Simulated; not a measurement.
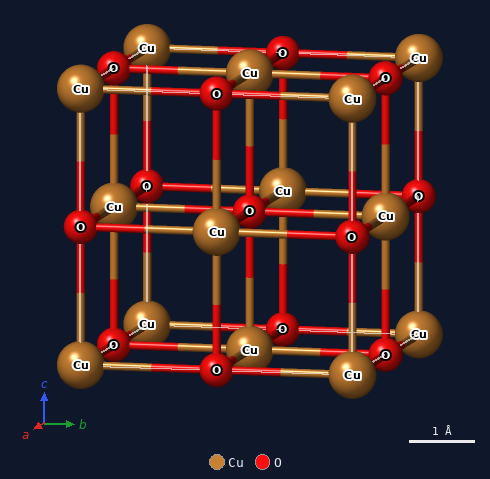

An orthographic ball-and-stick view of the structure, slightly off an axis. The outline marks the conventional unit cell.

CuO, space group Fm-3m (No. 225), a = 4.32 Å, b = 4.32 Å, c = 4.32 Å, α = 90.00°, β = 90.00°, γ = 90.00°.

Results below were computed with DFT, PAW plane waves, PBE+U; the settings were a kinetic-energy cutoff of 420 eV, k-points about 0.29 Å⁻¹ apart, Fermi-Dirac smearing of 0.086 eV, U_eff = 6.27 eV on Cu d, collinear spins. The state is ferromagnetic, in a cell of 4 atoms.

> What is the electronic character?

No gap: in this calculation bands cross the Fermi level.

> How far is the cell from zero pressure?

The computed pressure is -4.1 GPa (stretched: it would shrink). The stress isn't hydrostatic: its largest component is 4.6 GPa in size.

What is drawn is a generated cell, made by putting these elements into a known structure type (the compound may or may not exist in this form); it hasn't been relaxed. An electronic-structure calculation with the program was run on it.

At this level of theory the cell isn't at rest (stretched, at -4 GPa), so its distances can differ from those at equilibrium, the more so the softer the solid, and its magnetic state may change on relaxation.

The run behind this (4 atoms in its input) needed 23 s on one thread (processor not recorded). The program was a development build.
